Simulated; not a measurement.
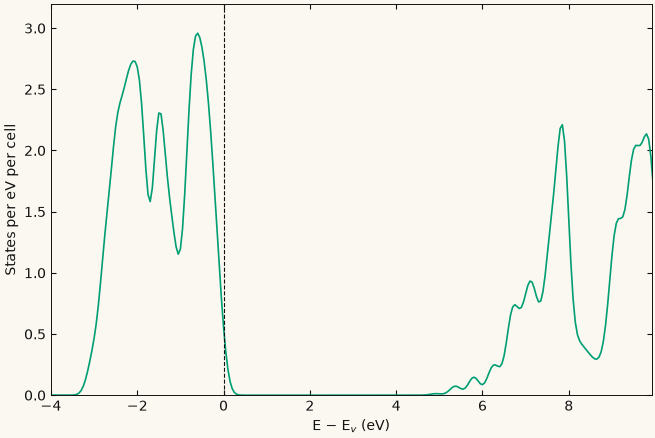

Density of states. Energies are counted from the top of the valence band. The curve is built from the levels of the k mesh with Gaussians 0.3 eV wide, which also blur the band edges.

Structure: NaCl, space group R-3m (No. 166), 2 atoms in the cell, CsCl type, epitaxial (111) strain +0.9%.

Level of theory: DFT, r2SCAN, plane waves, PAW, no spin polarisation, 8×8×8 k mesh, 500 eV cutoff.

Is there a gap at the Fermi level, and how wide?

Answer. There is a gap; over the k points computed it is 4.92 eV (indirect; the smallest direct gap is 5.43 eV).

How wide is the upper valence band?

Answer. The upper group of valence states starts about 3.1 eV under the valence-band top, with a gap beneath it; it holds about 6 electrons a cell.

Cost: the r2SCAN single point behind this (2 atoms in its input) took 4.2 s on 4 threads (processor not recorded). The program was a development build.
